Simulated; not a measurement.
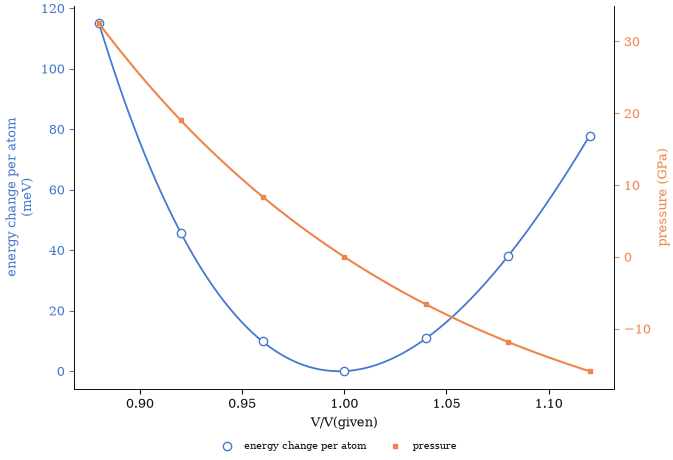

The figure shows the energy change per atom and pressure against V/V(given) for Ni, space group P6_3/mmc (No. 194).

The given structure:
```
CELL_PARAMETERS angstrom
2.50108 0.00000 0.00000
-1.25054 2.16600 0.00000
0.00000 0.00000 8.19457
ATOMIC_POSITIONS crystal
Ni 0.00000 0.00000 0.00000
Ni 0.00000 0.00000 0.50000
Ni 0.33333 0.66667 0.25000
Ni 0.66667 0.33333 0.75000
```

Method: plane-wave DFT, scalar-relativistic PAW made under PBE with cores redone for the functional, no dispersion; the given relaxed cell is scaled uniformly, energy at zero smearing counts from the unscaled cell, pressure at the given Fermi-Dirac smearing is positive in compression. Level: revPBE, no spin polarisation.

| setting | value |
| --- | --- |
| wave cutoff | 420 eV |
| smearing width | 0.1 eV |
| k mesh | 16×16×5 |

V(given) is 11.10 Å³/atom.

> What equilibrium volume and bulk modulus follow from the curve?

A third-order Birch–Murnaghan fit gives V0 = 11.07 Å³/atom, B0 = 188 GPa and B′ = 4.9.

> What does the pressure do across the range?

It falls from 32.51 GPa at V/V(given) 0.88 to −15.91 GPa at 1.12, and changes sign near 1.00.

Limits of the calculation: held non-magnetic: a magnetic state may lie lower.

Timing: 7 timed runs behind this (revPBE equation of state; inputs of 4 atoms) needed 3.3 to 5.9 s of wall time each (median 4 s), on 2 threads of Arm Neoverse V2. The hosts were shared with other jobs. The program was a development build.
